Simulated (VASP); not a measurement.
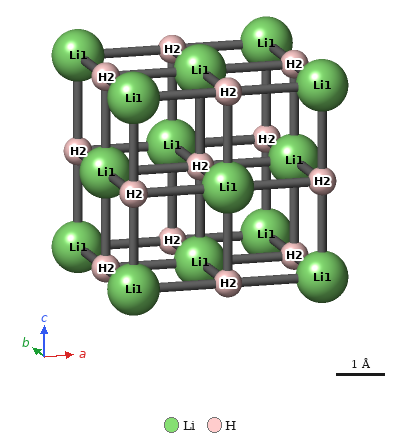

**Figure 1.** The structure (ball-and-stick view of the cell 4 times as large as that of the calculation, set on its symmetry axes, seen slightly off an axis; atoms are numbered from 1 in the order of the input). An atom can appear more than once, as a periodic image.

# Band-structure calculation, with input and output: LiH

- system: LiH (Fm-3m, 2 atoms in the cell)
- method: DFT, r2SCAN, plane waves, PAW (VASP 6.6.1)

The structure was built on a prototype by a generator. The geometry comes from this level: r2SCAN (a point of a series of strains). It belongs to a series of runs on one base structure; here: hydrostatic strain +3.0%.

### OSZICAR
```
N       E                     dE             d eps       ncg     rms          rms(c)
DAV:   1    -0.243255328174E+01   -0.24326E+01   -0.13846E+03   846   0.419E+02
DAV:   2    -0.728784780756E+01   -0.48553E+01   -0.48281E+01  1167   0.564E+01
DAV:   3    -0.737832483363E+01   -0.90477E-01   -0.90433E-01  1044   0.634E+00
DAV:   4    -0.737887596723E+01   -0.55113E-03   -0.55108E-03  1183   0.443E-01
DAV:   5    -0.737887956361E+01   -0.35964E-05   -0.35963E-05  1052   0.241E-02    0.269E+00
DAV:   6    -0.686019805695E+01    0.51868E+00   -0.17192E-01  1069   0.256E+00    0.157E+00
DAV:   7    -0.680106373448E+01    0.59134E-01   -0.19399E-01   869   0.197E+00    0.281E-01
DAV:   8    -0.680174415288E+01   -0.68042E-03   -0.64395E-03   993   0.530E-01    0.119E-01
DAV:   9    -0.680213593372E+01   -0.39178E-03   -0.11707E-03   974   0.239E-01    0.225E-02
DAV:  10    -0.680215474613E+01   -0.18812E-04   -0.49066E-05   988   0.574E-02    0.437E-03
DAV:  11    -0.680215934429E+01   -0.45982E-05   -0.18186E-06  1146   0.116E-02    0.670E-04
DAV:  12    -0.680216032160E+01   -0.97730E-06   -0.98483E-08  1065   0.208E-03    0.479E-04
DAV:  13    -0.680216039817E+01   -0.76569E-07   -0.67435E-09   562   0.689E-04
   1 F= -.68021604E+01 E0= -.68021604E+01  d E =0.000000E+00
       N       E                     dE             ncg
DAV:   1    -0.243733059475E+03   -0.18825E+04      126
DAV:   2    -0.275258855347E+03   -0.31526E+02      172
DAV:   3    -0.275806935416E+03   -0.54808E+00      170
DAV:   4    -0.275819079725E+03   -0.12144E-01      185
DAV:   5    -0.275819237403E+03   -0.15768E-03      171
DAV:   6    -0.275819238407E+03   -0.10041E-05      187
DAV:   7    -0.275819238416E+03   -0.92630E-08      172
```

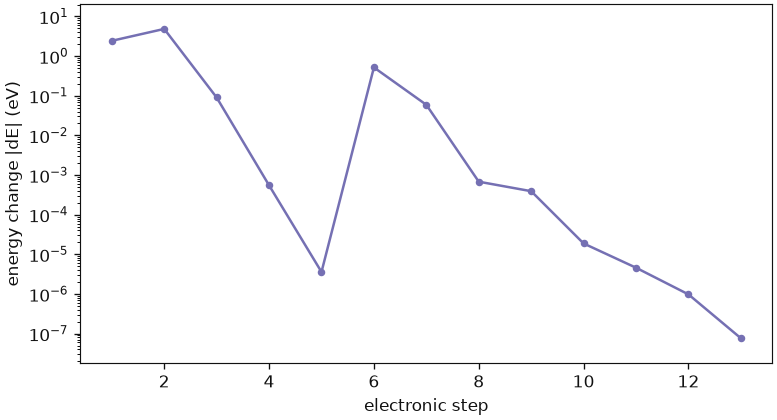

**Figure 2.** Convergence of the self-consistent field: energy change |dE| against the electronic step. It takes 13 electronic steps. The density is held fixed in the first few steps, and dE rises again when its update begins.

### Parts of OUTCAR
```
k-points           NKPTS =     47   k-points in BZ     NKDIM =     47   number of bands    NBANDS=      9

   NELECT =       4.0000    total number of electrons

   dimension x,y,z NGX =    24 NGY =   24 NGZ =   24
   dimension x,y,z NGXF=    48 NGYF=   48 NGZF=   48

  energy-cutoff  :      520.00
  volume of cell :       17.56
      direct lattice vectors                 reciprocal lattice vectors
     0.000000000  2.063084686  2.063084686    -0.242355538  0.242355538  0.242355538
     2.063084686  0.000000000  2.063084686     0.242355538 -0.242355538  0.242355538
     2.063084686  2.063084686  0.000000000     0.242355538  0.242355538 -0.242355538

 k-points in reciprocal lattice and weights: KPOINTS created by Atomic Simulation Env
   0.00000000  0.00000000  0.00000000       0.001
   0.10000000  0.00000000  0.00000000       0.008
   0.20000000  0.00000000  0.00000000       0.008
   0.30000000  0.00000000  0.00000000       0.008
   0.40000000  0.00000000  0.00000000       0.008
   0.50000000  0.00000000  0.00000000       0.004
   0.10000000  0.10000000  0.00000000       0.006
   0.20000000  0.10000000  0.00000000       0.024
   0.30000000  0.10000000  0.00000000       0.024
   0.40000000  0.10000000  0.00000000       0.024
   0.50000000  0.10000000  0.00000000       0.024
  -0.40000000  0.10000000  0.00000000       0.024
  -0.30000000  0.10000000  0.00000000       0.024
  -0.20000000  0.10000000  0.00000000       0.024
  -0.10000000  0.10000000  0.00000000       0.012
   0.20000000  0.20000000  0.00000000       0.006
   0.30000000  0.20000000  0.00000000       0.024
   0.40000000  0.20000000  0.00000000       0.024
   0.50000000  0.20000000  0.00000000       0.024
  -0.40000000  0.20000000  0.00000000       0.024
  -0.30000000  0.20000000  0.00000000       0.024
  -0.20000000  0.20000000  0.00000000       0.012
   0.30000000  0.30000000  0.00000000       0.006
   0.40000000  0.30000000  0.00000000       0.024
   0.50000000  0.30000000  0.00000000       0.024
  -0.40000000  0.30000000  0.00000000       0.024
  -0.30000000  0.30000000  0.00000000       0.012
   0.40000000  0.40000000  0.00000000       0.006
   0.50000000  0.40000000  0.00000000       0.024
  -0.40000000  0.40000000  0.00000000       0.012
   0.50000000  0.50000000  0.00000000       0.003
   0.30000000  0.20000000  0.10000000       0.024
   0.40000000  0.20000000  0.10000000       0.048
   0.50000000  0.20000000  0.10000000       0.048
  -0.40000000  0.20000000  0.10000000       0.024
   0.40000000  0.30000000  0.10000000       0.024
   0.50000000  0.30000000  0.10000000       0.048
  -0.40000000  0.30000000  0.10000000       0.048
  -0.30000000  0.30000000  0.10000000       0.048
  -0.20000000  0.30000000  0.10000000       0.024
   0.50000000  0.40000000  0.10000000       0.024
  -0.40000000  0.40000000  0.10000000       0.048
  -0.30000000  0.40000000  0.10000000       0.024
  -0.40000000  0.50000000  0.10000000       0.012
  -0.40000000  0.40000000  0.20000000       0.024
  -0.30000000  0.40000000  0.20000000       0.024
  -0.30000000  0.50000000  0.20000000       0.012

 E-fermi :  -0.3052

 k-point     1 :       0.0000    0.0000    0.0000
  band No.  band energies     occupation
      1     -46.4018      2.00000
      2      -5.6812      2.00000
      3      15.9191      0.00000
      4      17.9073      0.00000
      5      17.9073      0.00000
      6      17.9081      0.00000
      7      22.2044      0.00000
      8      22.2044      0.00000
      9      22.2045      0.00000

 k-point     2 :       0.1000    0.0000    0.0000
  band No.  band energies     occupation
      1     -46.3990      2.00000
      2      -5.5089      2.00000
      3      14.4127      0.00000
      4      16.8572      0.00000
      5      17.4926      0.00000
      6      17.4932      0.00000
      7      21.9595      0.00000
      8      23.1107      0.00000
      9      23.1108      0.00000

 k-point     3 :       0.2000    0.0000    0.0000
  band No.  band energies     occupation
      1     -46.3909      2.00000
      2      -5.0000      2.00000
      3      11.1854      0.00000
      4      15.5665      0.00000
      5      16.8641      0.00000
      6      16.8646      0.00000
      7      22.8659      0.00000
      8      22.8662      0.00000
      9      22.9135      0.00000

 k-point     4 :       0.3000    0.0000    0.0000
  band No.  band energies     occupation
      1     -46.3811      2.00000
      2      -4.2220      2.00000
      3       8.0953      0.00000
      4      14.5178      0.00000
      5      16.5267      0.00000
      6      16.5273      0.00000
      7      20.6954      0.00000
      8      20.6955      0.00000
      9      24.4818      0.00000

 k-point     5 :       0.4000    0.0000    0.0000
  band No.  band energies     occupation
      1     -46.3730      2.00000
      2      -3.3788      2.00000
      3       5.7977      0.00000
      4      13.8394      0.00000
      5      16.5763      0.00000
      6      16.5770      0.00000
      7      19.0842      0.00000
      8      19.0842      0.00000
      9      26.2625      0.00000

 [... the levels of 41 k-points are left out ...]

 k-point    47 :      -0.3000    0.5000    0.2000
  band No.  band energies     occupation
      1     -46.3600      2.00000
      2      -0.7486      2.00000
      3       4.5056      0.00000
      4       6.2880      0.00000
      5      11.5744      0.00000
      6      17.7654      0.00000
      7      21.2796      0.00000
      8      26.6785      0.00000
      9      27.9269      0.00000

  Total       -0.3969367     -0.3969367     -0.3969367      0.0000000      0.0000000      0.0000000
  in kB      -36.2118480    -36.2118480    -36.2118480      0.0000000      0.0000000      0.0000000
  external PRESSURE =     -36.2118480 kB  Pullay stress =       0.0000000 kB

 POSITION                                       TOTAL-FORCE (eV/Angst)
 -----------------------------------------------------------------------------------
      0.00000      0.00000      0.00000        -0.000000      0.000000     -0.000000
      2.06308      2.06308      2.06308         0.000000     -0.000000      0.000000
 -----------------------------------------------------------------------------------
    total drift:                                0.000000     -0.000000     -0.000000

  FREE ENERGIE OF THE ION-ELECTRON SYSTEM (eV)
  ---------------------------------------------------
  free  energy   TOTEN  =        -6.8021603982 eV

  energy  without entropy=       -6.8021603982  energy(sigma->0) =       -6.80216040
```

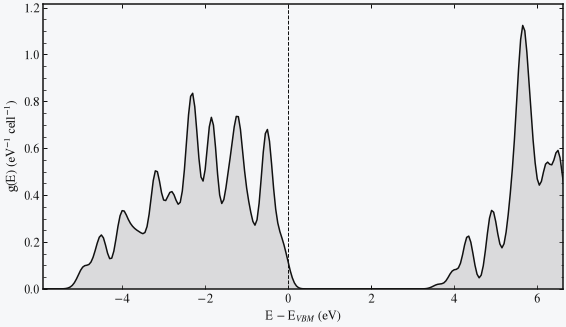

**Figure 3.** Density of states (the curve is built from the levels of the k mesh with Gaussians 0.3 eV wide, which also blur the band edges), with energies from the valence-band top. There is a gap of 3.63 eV on the k-point mesh. Small ripples come from the finite k-point mesh.

This output came from the following input.

### INCAR
```
ENCUT = 520.000000
SIGMA = 0.010000
EDIFF = 1.00e-07
ALGO = Normal
METAGGA = R2SCAN
PREC = Accurate
IBRION = -1
ISIF = 2
ISMEAR = 0
NBANDS = 9
NELM = 120
NSW = 0
LASPH = .TRUE.
LCHARG = .TRUE.
LELF = .TRUE.
LWAVE = .FALSE.
LREAL = .FALSE.
```

### KPOINTS
```
KPOINTS created by Atomic Simulation Environment
0
Gamma
10 10 10
0 0 0
```

### KPOINTS_OPT
```
special points
7
Reciprocal
0.0000000000 0.0000000000 0.0000000000 1
0.5000000000 0.0000000000 0.5000000000 1
0.6250000000 0.2500000000 0.6250000000 1
0.3750000000 0.3750000000 0.7500000000 1
0.5000000000 0.5000000000 0.5000000000 1
0.5000000000 0.2500000000 0.7500000000 1
0.0000000000 0.5000000000 0.5000000000 1
```

### POSCAR
```
Li H
 1.0000000000000000
     0.0000000000000000    2.0630846862999999    2.0630846862999999
     2.0630846862999999    0.0000000000000000    2.0630846862999999
     2.0630846862999999    2.0630846862999999    0.0000000000000000
 Li  H
   1   1
Cartesian
  0.0000000000000000  0.0000000000000000  0.0000000000000000
  2.0630846862999999  2.0630846862999999  2.0630846862999999
```

Command:
```bash
mpirun -np 1 vasp_std
```

### Key numbers

- outcome: converged
- space group (tolerance 0.01 Å): Fm-3m (225)
- electrons treated: 4
- free energy: −6.8022 eV
- Fermi energy: −0.305 eV
- band gap: 3.63 eV
- pressure: −3.62 GPa
- largest force (length of the vector): under 0.001 eV/Å
- hardware: 1 CPU thread, shared host
- wall time: 19 s
- peak memory: 0.14 GiB

Hardware used: one MPI rank of Intel Xeon Platinum 8488C. The machine was shared with other jobs.
